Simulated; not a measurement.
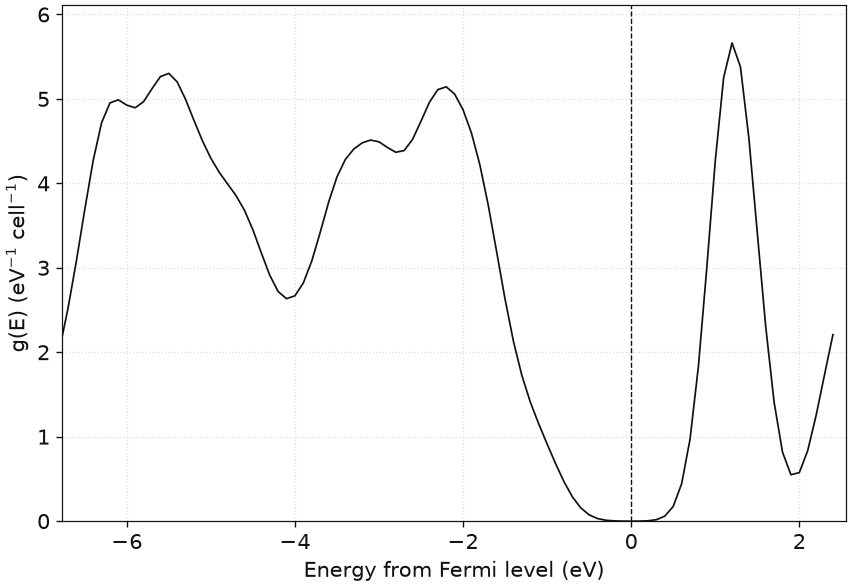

Density of states. Energies are counted from the Fermi level. The DOS curve is built from the levels of the k mesh with Gaussians 0.55 eV wide, which also blur the band edges; ripples of that width can come from the mesh.

The material is HfTiO₄, space group R-3m, 6 atoms in the primitive cell, relaxed with r2SCAN; a = 3.509 Å, c = 16.876 Å (hexagonal axes).

Method: PBE, built-in PAW set, no spin polarisation, no spin-orbit coupling, 8×8×8 k mesh, 420 eV cutoff.

Is there a gap at the Fermi level, and how wide?

Answer. There is a gap; over the k points computed it is 1.53 eV (indirect; the smallest direct gap on the k mesh is 1.83 eV).

Spin-orbit coupling is left out, which matters for Hf. LDA, GGA and most meta-GGA functionals understate gaps. The cell is at 6 GPa in this functional. The cell was built by a generator and needn't be a form met in nature.

Cost: the PBE band structure behind this (6 atoms in its input) needed 3.8 s of wall time on 4 threads of Intel Xeon Platinum 8259CL (Skylake/Cascade Lake), with a peak memory of 0.53 GiB. The host was shared, and the program was a development build.
